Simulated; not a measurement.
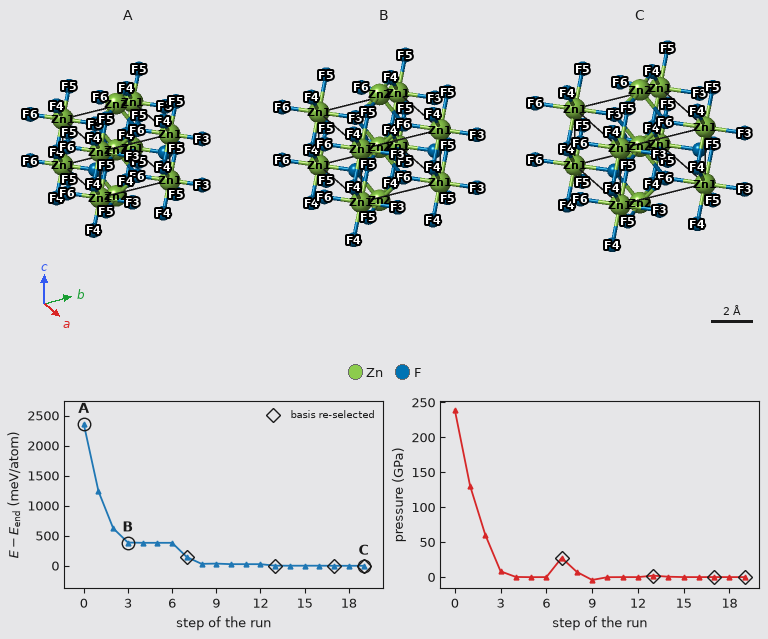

Frames of a relaxation of crystalline ZnF₂ (built on the rutile type), marked on the history of the run. Style: ball-and-stick. Shown: the cell of the calculation, from a free direction.

Theory: DFT, PBE, plane waves, PAW. Set-up: plane-wave cutoff 420 eV; k-point mesh 6 × 6 × 8; occupations fermi dirac; smearing width 0.02 eV; no spin polarisation; cell and atoms relaxed; force threshold 0.005 eV/Å.

Describe the path.

Answer. The largest moves relative to the cell, 0.004 Å, are those of F3, F4, F5 and F6. F6 goes along [1 1 0]. Zn stays in place. The drawn cell changes as follows: a = b 3.940 → 4.801 Å (+21.8 %), c 2.600 → 3.175 Å (+22.1 %); the volume changes by +81.3 %. Some distances before and after: Zn1–F4 1.694 → 2.070 Å, Zn1–F3 1.699 → 2.067 Å. The space group stays P4_2/mnm (No. 136). The energy falls by 2361 meV per atom in 15 accepted moves (19 points after the start). Largest force component: 2 eV/Å at the start, under 0.0001 eV/Å at the end. The pressure goes from 239.52 to 0.00 GPa. At 4 points the geometry stayed and the basis and grid were re-selected for the new cell (energy shift of 237 meV per atom at most each time). Cost: 33 s on 4 threads of AMD EPYC 7R43 64-Core Processor (Zen 3), with other jobs on the host, peak memory 0.46 GiB. Energy changes below include the shifts from bases selected anew. From step 0 to 3: F atoms move most (0.02 Å), volume +48.0 %, energy −1973 meV per atom. From step 3 to 19: F atoms move most (0.02 Å), volume +22.5 %, energy −387 meV per atom.

```csv
step,"E − E(0), meV/atom","largest force component, eV/Å","pressure, GPa","volume, Å³/atom",note
0,0.00,1.9685,239.52,6.727,
1,-1120.88,1.0617,130.77,7.722,
2,-1736.91,0.4471,60.44,8.784,
3,-1973.31,0.1045,8.34,9.958,
4,-1978.31,0.0562,0.22,10.172,
5,-1978.35,0.0427,-0.07,10.179,
6,-1978.46,0.0043,0.01,10.174,
7,-2215.71,0.0353,27.53,10.174,"same geometry, new basis"
8,-2328.40,0.0050,7.38,11.369,
9,-2324.39,0.0067,-4.09,12.269,
10,-2333.73,0.0165,-0.12,11.937,
11,-2333.85,0.0179,0.00,11.935,
12,-2333.87,0.0036,-0.01,11.937,
13,-2358.98,0.0076,2.09,11.937,"same geometry, new basis"
14,-2359.54,0.0026,0.54,12.116,
15,-2359.30,0.0023,0.04,12.180,
16,-2359.25,0.0006,-0.01,12.189,
17,-2360.70,0.0003,0.05,12.189,"same geometry, new basis"
18,-2360.66,0.0000,0.00,12.197,
19,-2360.71,0.0000,0.00,12.197,"same geometry, new basis"
```
